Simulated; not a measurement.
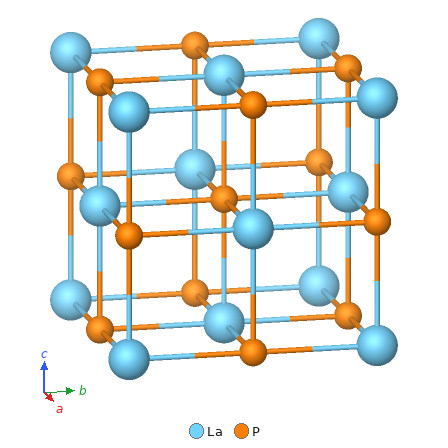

System: LaP, space group Fm-3m (No. 225) (cell built by us, not taken from a database). The picture shows the conventional cell.

Structure:
```xyz
2
Lattice="0.0000 3.0261 3.0261 3.0261 0.0000 3.0261 3.0261 3.0261 0.0000" Properties=species:S:1:pos:R:3 pbc="T T T"
La    0.0000    0.0000    0.0000
P     3.0261    3.0261    3.0261
```

How it was computed, with an electronic-structure code: periodic Kohn-Sham DFT of a crystal at fixed atoms, scaled to the stated factor times the given cell; pressure positive in compression, energy less spherical unpolarised free atoms. Level: PBE.

- method: all-electron LAPW
- relativity: scalar
- k mesh: 11×11×11
- occupations: Fermi–Dirac
- smearing width: 0.08 eV
- basis error target: 0.25 (meV/atom)
- nucleus: Gaussian

V(given) is 27.71 Å³/atom.

Describe the result: the energy less free atoms and pressure against V/V(given). The V/V(given) takes the values 0.941, 0.970, 1.000, 1.030, 1.060.

A third-order Birch–Murnaghan fit gives V0 = 27.72 Å³/atom, B0 = 72.2 GPa and B′ = 3.9. The energy less free atoms is −6.6683 eV/atom at V/V(given) 0.941 and −6.6728 eV/atom at 1.060; the lowest computed point is at V/V(given) 1.000 (−6.6930 eV/atom), and no other minimum shows among the points. The pressure falls from 5.021 GPa at V/V(given) 0.941 to −3.724 GPa at 1.060, and changes sign near 1.000.

| V/V(given) | energy less free atoms (eV/atom) | pressure (GPa) |
| --- | --- | --- |
| 0.941 | −6.6683 | 5.021 |
| 0.970 | −6.6870 | 2.361 |
| 1.000 | −6.6930 | 0.024 |
| 1.030 | −6.6878 | −1.990 |
| 1.060 | −6.6728 | −3.724 |

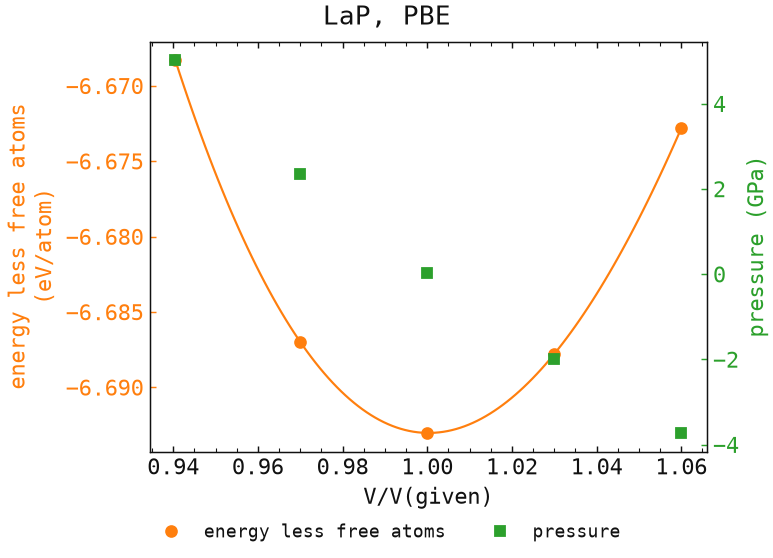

Keep in mind: no spin-orbit coupling on heavy atoms.

Run times: 5 timed runs behind this (inputs of 2 atoms) took 12 to 26 s of wall time each (median 13 s), on one thread of Arm Neoverse V1. Launch command: `dft run input.yaml --threads 1 --pin off --max-ram 2048MiB --backend cpu --events-out ev --progress --plain --runs-dir out`. The hosts were shared, so the times are rough. The program was a development build.
